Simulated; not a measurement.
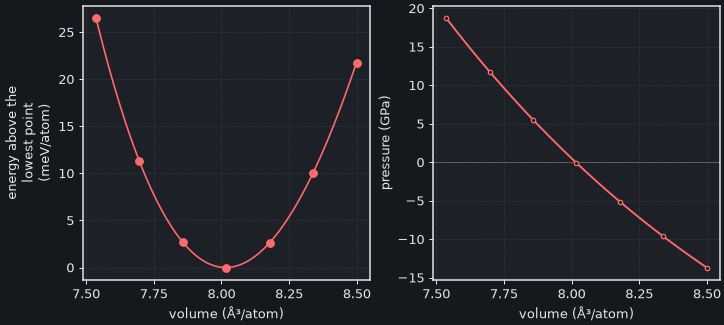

Plotted: energy above the lowest point and pressure against volume for SiO₂, space group Fm-3m (No. 225) (one of a set of cubic test structures, which need not be the stable phase).

Calculation (development build): equation of state of a cubic crystal from periodic Kohn-Sham density functional theory without spin, third-order Birch-Murnaghan fit to the free energies; pressure corrected for the finite basis. Level: PBE.

```tsv
setting	value
structure type	fluorite
atoms in cell	3
space group number	225
lattice centring	face-centred primitive
k mesh	21×21×21
occupation method	Fermi–Dirac
occupation width	0.06123 eV
wave cutoff	700 eV
datasets	hard PAW
density tolerance	1e-09 eV
bands	16
density cutoff ratio	4
search for lower states	default
```

> What equilibrium volume and bulk modulus follow from the curve?

A third-order Birch–Murnaghan fit gives V0 = 8.02 Å³/atom, B0 = 266 GPa and B′ = 4.4.

> How does the pressure vary with volume?

It falls from 18.7 GPa at volume 7.5367 Å³/atom to −13.7 GPa at 8.4989 Å³/atom, and changes sign near 8.02 Å³/atom.

Note: cubic model structure, not the ambient form.

The computed values:

```tsv
volume (Å³/atom)	energy above the lowest point (meV/atom)	pressure (GPa)
7.5367	26.5	18.7
7.6971	11.3	11.8
7.8574	2.7	5.5
8.0178	0.0	-0.1
8.1781	2.6	-5.1
8.3385	10.1	-9.6
8.4989	21.8	-13.7
```
